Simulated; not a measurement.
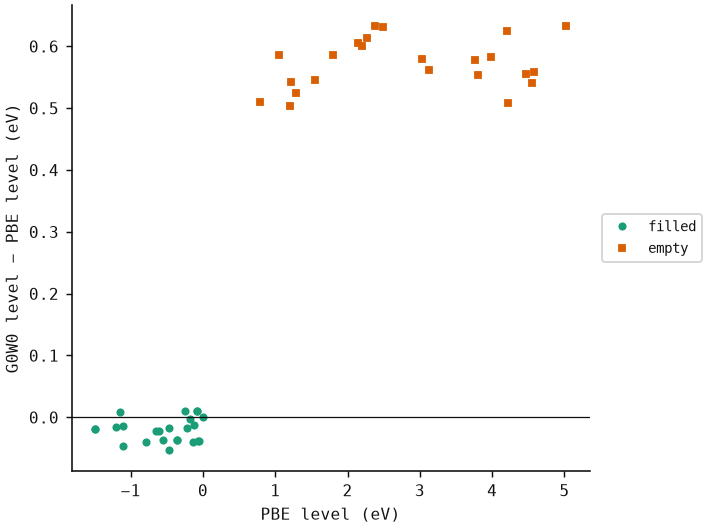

Change of each level from PBE to G0W0 against its PBE energy, both sets counted from their own valence top. Levels over 8 eV under the top or 5 eV above the conduction bottom aren't drawn.

System: CdI2-type SnSe2, space group P-3m1 (No. 164), 3 atoms in the cell, relaxed with r2SCAN+rVV10; a = 3.825 Å, c = 6.227 Å (hexagonal axes). Starting point: PBE, built-in PAW set, no spin polarisation, no spin-orbit coupling, 6×6×2 k mesh, 420 eV cutoff, fixed occupations. Many-body step: G0W0 with empty bands 235, screening cutoff 120 eV and frequency treatment contour deformation.

Q: By how much does the gap open?

A: Over the k points that were corrected, the smallest gap goes from 0.79 eV in PBE ((0.00, 0.17, 0.00) to L) to 1.30 eV in G0W0 ((0.00, 0.17, 0.00) to L), a change of +0.51 eV (+65 %).

Q: Is the correction a rigid shift of the empty levels?

A: Counted from the valence top, the lowest empty level moves by +0.58 eV at Γ, +0.51 eV at L and +0.62 eV at (0.00, 0.17, 0.00); over the 12 points that were corrected the shifts run from +0.51 to +0.64 eV: a spread of 0.13 eV on a mean of 0.58 eV, so one scissor shift describes this level only roughly. Only two empty levels a point were corrected, so a higher one could drop under them.

Q: What are the quasiparticle weights at the band edges?

A: The quasiparticle weight (renormalisation factor) lies between 0.67 and 0.77 for the top filled and first empty levels.

```csv
k point,PBE direct gap (eV),G0W0 direct gap (eV)
Γ,1.13,1.76
L,1.40,1.93
"(0.00, 0.17, 0.00)",2.26,2.88
```

The k mesh is coarse (spacing up to 0.50 Å⁻¹), so the values aren't converged. The GW screening of so narrow a gap isn't settled on this k mesh. Spin-orbit coupling is left out, which matters for Sn and Se. Bands, cutoffs and mesh are finite, so these values aren't at the basis limit.

The run behind this (3 atoms in its input) took 2.2 min (wall time) on 2 threads of Arm Neoverse V1, with a peak memory of 0.55 GiB. The command was `dft run input.yaml --threads 2 --pin off --max-ram 2211MiB --backend cpu --events-out ev --progress --plain --runs-dir out`. The host was shared, and the program was a development build.
